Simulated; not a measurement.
# CdO: geometry relaxation (part 2 of 2)

Continued. System: CdO (Pm-3m, 2 atoms in the cell). Method: DFT, PBE, PAW with the program's default frozen-core files, scalar-relativistic, no spin polarisation; cutoff 420 eV, 13×13×13 k-mesh, Fermi–Dirac smearing of 0.03 eV. The structure was built on a prototype by a generator; it need not be a known phase. It belongs to a series of runs on one base structure; here: cell and atoms relaxed from a first guess.

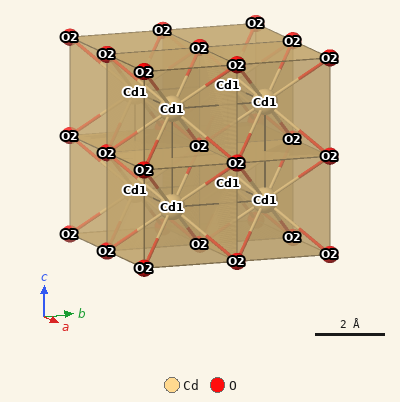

**Figure 1.** The geometry at step 3 of the log (polyhedral view of the cell of the calculation, seen slightly off an axis; polyhedra are completed across the faces of the cell; atoms are numbered from 1 in the order of the input).

**The program's output, continued**
```
SCF iter   1: F=—  HF=-8820.641117 eV  |F-HF|=—  |Δ(HF+E_count)|=         —  Δρ=2.59e-4  dr2=1.17e-5  ethr=7.55e-8  ⟨swp⟩=2.0  Hψ=8252  notcnv=0
preconditioner: auto → none  [insulator: Δε(μ)=0.159 eV  Ē_g=15.742 eV  σ=0.030 eV  W_gap=0.78  n_scr=6 (ndim 8)  ℏωp=31.4 eV  f_vac=0.000  D(μ)=0.20/eV (n_scr^D=0)  ε∞_Penn≈5.0]
SCF iter   2: F=—  HF=-8820.641034 eV  |F-HF|=—  |Δ(HF+E_count)|=   8.33e-5  Δρ=1.24e-4  dr2=1.99e-6  ethr=4.50e-8  ⟨swp⟩=2.0  Hψ=2097  notcnv=0
iter 3 did not close the SCF: its close was put off for the readings that it lacked (scf_convergence_deferred on its scf_iter line)
SCF iter   3: F=-8820.641034 eV  HF=-8820.641034 eV  |F-HF|=6.78e-8  |Δ(HF+E_count)|=   1.76e-7  Δρ=3.10e-5  dr2=1.93e-7  ethr=7.64e-9  ⟨swp⟩=2.9  Hψ=2477  notcnv=0
iter 4 did not close the SCF: its close was put off for the readings that it lacked (scf_convergence_deferred on its scf_iter line)
SCF iter   4: F=-8820.641034 eV  HF=-8820.641034 eV  |F-HF|=6.73e-10  |Δ(HF+E_count)|=   6.36e-9  Δρ=7.62e-6  dr2=9.67e-9  ethr=7.41e-10  ⟨swp⟩=2.1  Hψ=2158  notcnv=0
iter 5 did not close the SCF: its close was put off for the readings that it lacked (scf_convergence_deferred on its scf_iter line)
SCF iter   5: F=-8820.641034 eV  HF=-8820.641034 eV  |F-HF|=1.82e-12  |Δ(HF+E_count)|=   1.32e-9  Δρ=6.78e-7  dr2=4.09e-11  ethr=3.72e-11  ⟨swp⟩=2.5  Hψ=2091  notcnv=0
SCF iter   6: F=-8820.641034 eV  HF=-8820.641034 eV  |F-HF|=1.82e-12  |Δ(HF+E_count)|=  1.82e-12  Δρ=4.87e-8  dr2=2.14e-13  ethr=1.00e-12  ⟨swp⟩=1.0  Hψ=3192  notcnv=0
SCF 6 converged in 6 iterations: F = -8820.641034 eV  dr2 = 2.14e-13
relax step   6: F+E_penalty+E_count = -8820.64103364 eV  Δ(F+E_penalty+E_count) = -4.860e-4 eV  max|allowed force component| = 1.012e-29 eV/Å  Δτ_max = 0.0000 Å  P = +0.003 GPa  Ω = 25.219 Å³  energy of the carried Pulay correction = +3.325e-4 eV  (6 SCF iters, dr2 threshold 2.00e-7 eV, accepted)
iter 1 solved again at ethr=2.60e-9 eV; its pass at ethr=3.10e-3 eV (dr2=6.77e-7 eV) is discarded
SCF iter   1: F=—  HF=-8820.640779 eV  |F-HF|=—  |Δ(HF+E_count)|=         —  Δρ=3.22e-5  dr2=3.93e-8  ethr=2.60e-9  ⟨swp⟩=3.0  Hψ=10501  notcnv=0
preconditioner: auto → none  [insulator: Δε(μ)=0.159 eV  Ē_g=15.741 eV  σ=0.030 eV  W_gap=0.77  n_scr=6 (ndim 8)  ℏωp=31.4 eV  f_vac=0.000  D(μ)=0.20/eV (n_scr^D=0)  ε∞_Penn≈5.0]
SCF iter   2: F=—  HF=-8820.640698 eV  |F-HF|=—  |Δ(HF+E_count)|=   8.07e-5  Δρ=1.37e-5  dr2=6.29e-9  ethr=1.51e-10  ⟨swp⟩=2.0  Hψ=2186  notcnv=0
SCF iter   3: F=—  HF=-8820.640698 eV  |F-HF|=—  |Δ(HF+E_count)|=   1.58e-8  Δρ=3.01e-6  dr2=7.75e-10  ethr=2.42e-11  ⟨swp⟩=2.0  Hψ=2186  notcnv=0
SCF iter   4: F=—  HF=-8820.640698 eV  |F-HF|=—  |Δ(HF+E_count)|=  3.37e-10  Δρ=9.04e-7  dr2=6.16e-11  ethr=2.98e-12  ⟨swp⟩=2.0  Hψ=2308  notcnv=0
iter 5 did not close the SCF: its close was put off for the readings that it lacked (scf_convergence_deferred on its scf_iter line)
SCF iter   5: F=-8820.640698 eV  HF=-8820.640698 eV  |F-HF|=3.64e-12  |Δ(HF+E_count)|=  6.00e-11  Δρ=1.06e-7  dr2=9.29e-13  ethr=1.00e-12  ⟨swp⟩=1.0  Hψ=1428  notcnv=0
SCF iter   6: F=-8820.640698 eV  HF=-8820.640698 eV  |F-HF|=1.82e-12  |Δ(HF+E_count)|=  1.82e-12  Δρ=2.19e-8  dr2=9.69e-14  ethr=1.00e-12  ⟨swp⟩=3.0  Hψ=4912  notcnv=0
SCF 7 converged in 6 iterations: F = -8820.640698 eV  dr2 = 9.69e-14
relax step   7: F+E_penalty+E_count = -8820.64069829 eV  Δ(F+E_penalty+E_count) = +3.354e-4 eV  max|allowed force component| = 1.302e-29 eV/Å  Δτ_max = 0.0000 Å  P = -0.011 GPa  Ω = 25.219 Å³  stress off target by 1.09e-2 GPa  SCF on the basis re-selected at this cell (its energy is not comparable with the rows above)  (6 SCF iters)
```

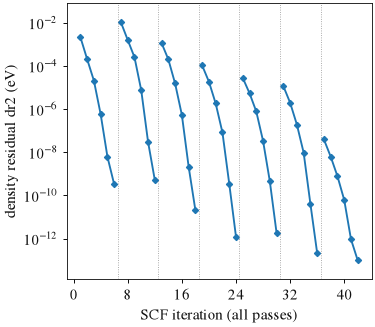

**Figure 2.** Convergence of the self-consistent field: density residual dr2 against the SCF iteration. The dotted lines part the SCF passes of the relaxation: geometry steps, rejected trials and re-solves on a re-selected basis. The 7 passes take 6 iterations each, 42 in all.

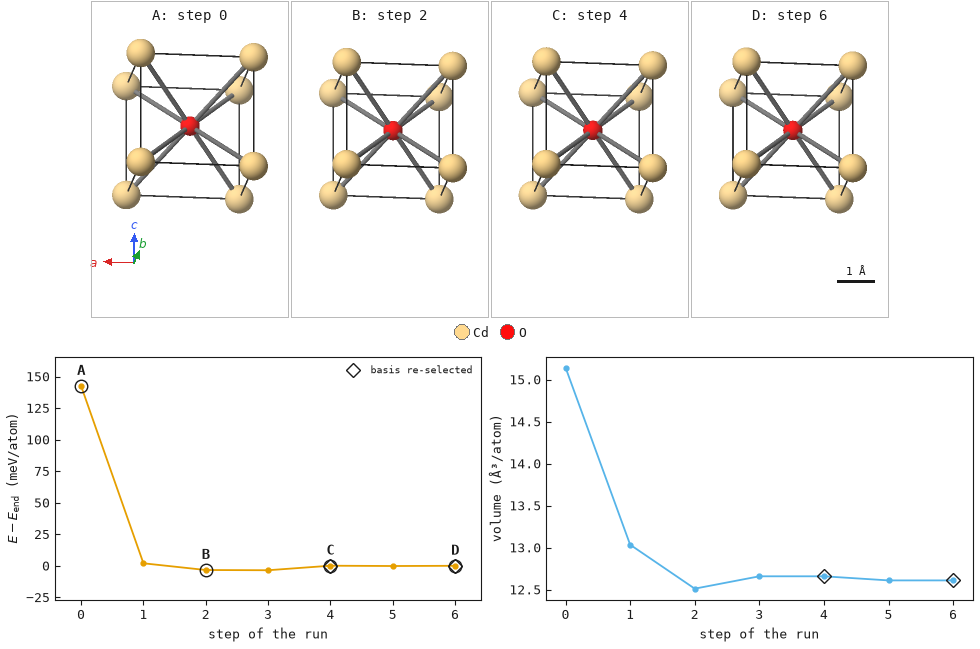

**Figure 3.** Frames of the relaxation (ball-and-stick view of the cell of the calculation, seen at an oblique angle) above the curves, on which the letters mark them (the first geometry is step 0 here and step 1 in the log).

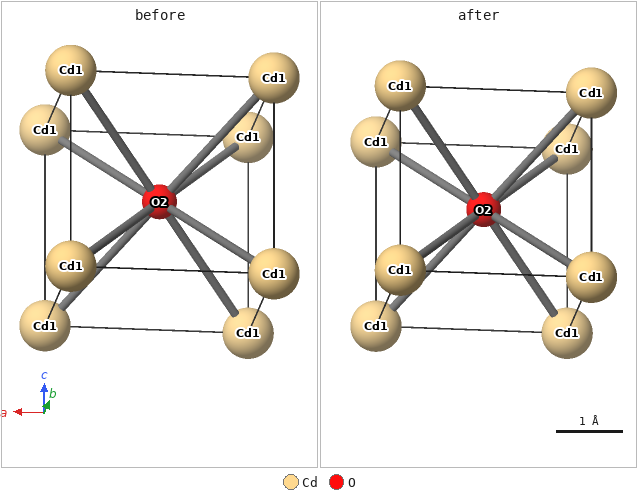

**Figure 4.** Before (left) and after (right) the relaxation, at one scale (ball-and-stick view of the cell of the calculation, seen at an oblique angle). The energy falls by 143 meV per atom in 4 geometry steps. All forces vanish by symmetry, so only the cell relaxes. Pressure: −15.06 GPa at the start and −0.01 GPa at the end. The atoms keep their places relative to the cell (all moves are under 0.005 Å). Cell: a = b = c 3.117 → 2.933 Å (−5.9 %). Volume −16.7 %. Among the contacts that change: Cd1–O2 2.699 → 2.540 Å. The space group stays Pm-3m (No. 221). The energy change given includes the shifts at the re-selections in mid-walk, which come without any move. A last SCF at the same geometry on a re-selected plane-wave basis shifts the energy by +0.2 meV per atom. (Atoms are counted from 1 in the order of the input.)

```
basis re-selected at this cell: Δ(F+E_penalty+E_count) = +3.354e-4 eV, ΔP = -0.014 GPa vs the last step (what re-selecting the basis moved, of the pressure what is left beyond the Pulay correction that the steps carried, after the strain that the cell walked since its last selection, with what the two solves' SCF thresholds leave and, on support functions, any second-order correction that the steps lacked; it is no measure of the basis error at this ecutwfc). This SCF's stress stands 1.09e-2 GPa from its target on what of the cell is left free (relax.cell.stress_tol is 5.00e-2 GPa) and its largest allowed force component is 1.30e-29 eV/Å (relax.f_tol is 5.00e-3 eV/Å): within both
SCF converged after 6 iterations
Free energy (F): -8820.640698 eV
Harris-Foulkes:  -8820.640698 eV  (|F-HF|=1.82e-12)
Internal energy: -8820.640005 eV  (E = F + TS)
E sigma→0 (E₀):  -8820.640352 eV
Entropy (-TS):   -0.000693 eV (-0.347 meV/atom)
Fermi energy:    13.366776 eV
--- Per-component energies (eV) ---
  E_band       = -346.964772
  E_kinetic    = 677.970511
  E_local      = -2944.512449  (includes V_loc(G=0)·N_el)
  E_nonlocal   = 83.336689
  E_hartree    = 1364.458327
  E_xc         = -249.944902
  E_vxc        = -315.066375  (∫ρ·V_xc dr)
  E_paw        = -4242.242997  (= ΣΔE_a)
  E_vpaw       = -577.612156  (= ΣTr[D̂ρ^β])
  E_aug_tail   = 0.002356  (compensation charges beyond the density's cutoff)
  E_ewald      = -3509.707540
  E_smearing   = -0.000693  (= −TS)
  E_closure    = 0.000000  (closes the sum)
  Σ components = -8820.640698   (vs F -8820.640698, Δ=0.00e0)
--- Forces (eV/Å), atoms counted from 1 ---
  atom   1  Cd     0.00000000     0.00000000     0.00000000
  atom   2  O     -0.00000000     0.00000000     0.00000000
  max |Σ_I F_I| component: 3.29e-29 eV/Å
--- Stress (GPa, compression-positive) ---
       -0.010928       0.000000       0.000000
        0.000000      -0.010928      -0.000000
        0.000000      -0.000000      -0.010928
  P = ⅓ Tr σ = -0.0109 GPa (-0.109 kbar)
--- Relaxed structure (5 steps of the walk, 5 accepted, 2 SCFs on fresh bases) ---
  F+E_penalty+E_count = -8820.64069829 eV   max|allowed force component| = 1.302e-29 eV/Å   (the final SCF, on the basis selected at the relaxed cell)
  cell:  # Å, volume = 25.2191 Å³
    - [2.9325338614653647, 1.2759285881565436e-33, 8.345696425678021e-34]
    - [1.3080274205629976e-33, 2.9325338614653647, 2.5679065925163143e-34]
    - [8.666684749742561e-34, 2.5679065925163143e-34, 2.9325338614653647]
  atoms:
    - { symbol: Cd, position: [-1.699134774210107e-34, 5.148893255163499e-36, 5.148893255179303e-36] }
    - { symbol: O, position: [0.5000000000000001, 0.5000000000000001, 0.5000000000000001] }
```

**Trajectory as extended XYZ (Å, eV, eV/Å), 7 frames, from step=1 to step=7**
```
2
Lattice="3.1171 0.0000 0.0000 0.0000 3.1171 0.0000 0.0000 0.0000 3.1171" Properties=species:S:1:pos:R:3:forces:R:3 step=1 energy=-8820.35566 pressure_GPa=-15.06
Cd    0.0000    0.0000    0.0000    0.0000   0.0000   0.0000
O     1.5585    1.5585    1.5585    0.0000   0.0000   0.0000
2
Lattice="2.9651 0.0000 0.0000 0.0000 2.9651 0.0000 0.0000 0.0000 2.9651" Properties=species:S:1:pos:R:3:forces:R:3 step=2 energy=-8820.63672 pressure_GPa=-3.48
Cd    0.0000    0.0000    0.0000    0.0000   0.0000   0.0000
O     1.4826    1.4826    1.4826    0.0000   0.0000   0.0000
2
Lattice="2.9249 0.0000 0.0000 0.0000 2.9249 0.0000 0.0000 0.0000 2.9249" Properties=species:S:1:pos:R:3:forces:R:3 step=3 energy=-8820.64738 pressure_GPa=1.53
Cd    0.0000    0.0000    0.0000    0.0000   0.0000   0.0000
O     1.4624    1.4624    1.4624    0.0000   0.0000   0.0000
2
Lattice="2.9363 0.0000 0.0000 0.0000 2.9363 0.0000 0.0000 0.0000 2.9363" Properties=species:S:1:pos:R:3:forces:R:3 step=4 energy=-8820.64773 pressure_GPa=0.00
Cd    0.0000    0.0000    0.0000    0.0000   0.0000   0.0000
O     1.4682    1.4682    1.4682    0.0000   0.0000   0.0000
2
Lattice="2.9363 0.0000 0.0000 0.0000 2.9363 0.0000 0.0000 0.0000 2.9363" Properties=species:S:1:pos:R:3:forces:R:3 step=5 energy=-8820.64055 pressure_GPa=-0.50
Cd    0.0000    0.0000    0.0000    0.0000   0.0000   0.0000
O     1.4682    1.4682    1.4682    0.0000   0.0000   0.0000
2
Lattice="2.9325 0.0000 0.0000 0.0000 2.9325 0.0000 0.0000 0.0000 2.9325" Properties=species:S:1:pos:R:3:forces:R:3 step=6 energy=-8820.64103 pressure_GPa=0.00
Cd    0.0000    0.0000    0.0000    0.0000   0.0000   0.0000
O     1.4663    1.4663    1.4663    0.0000   0.0000   0.0000
2
Lattice="2.9325 0.0000 0.0000 0.0000 2.9325 0.0000 0.0000 0.0000 2.9325" Properties=species:S:1:pos:R:3:forces:R:3 step=7 energy=-8820.64070 pressure_GPa=-0.01
Cd    0.0000    0.0000    0.0000    0.0000   0.0000   0.0000
O     1.4663    1.4663    1.4663    0.0000   0.0000   0.0000
```

The run was set up as follows.

**Input file**
```yaml
crystal:
  lattice:
    - [3.1170613582, 0.0, 0.0]
    - [0.0, 3.1170613582, 0.0]
    - [0.0, 0.0, 3.1170613582]
  atoms:
    - { symbol: Cd, position: [0.0, 0.0, 0.0] }
    - { symbol: O, position: [0.5, 0.5, 0.5] }
kpoints:
  mp_grid: { grid: [13, 13, 13] }
scf:
  occupations: { method: fermi_dirac, width: 0.03 }
hamiltonian:
  xc: pbe
  pseudopotentials: { kind: paw }
output:
  forces: true
  stress: true
relax:
  f_tol: 0.005
  max_steps: 80
  cell: {}
```

Run as:
```bash
dft run input.yaml --threads 1 --pin off --max-ram 2048MiB --backend cpu --events-out ev --progress --plain --runs-dir out
```

**Summary**

| quantity | value |
| --- | --- |
| outcome | converged |
| space group (tolerance 0.01 Å) | Pm-3m (221) |
| electrons treated | 26 |
| free energy | −8820.6407 eV |
| Fermi energy | 13.367 eV |
| pressure | −0.01 GPa |
| final volume | 25.22 Å³ |
| largest force (length of the vector) at the end | under 0.001 eV/Å |
| final cell | a = 2.933 Å, b = 2.933 Å, c = 2.933 Å, α = 90.00°, β = 90.00°, γ = 90.00° |
| hardware | 1 thread of Arm Neoverse V1, 24 GiB of memory available, shared host |
| wall time | 14 s |
| peak memory | 0.32 GiB |
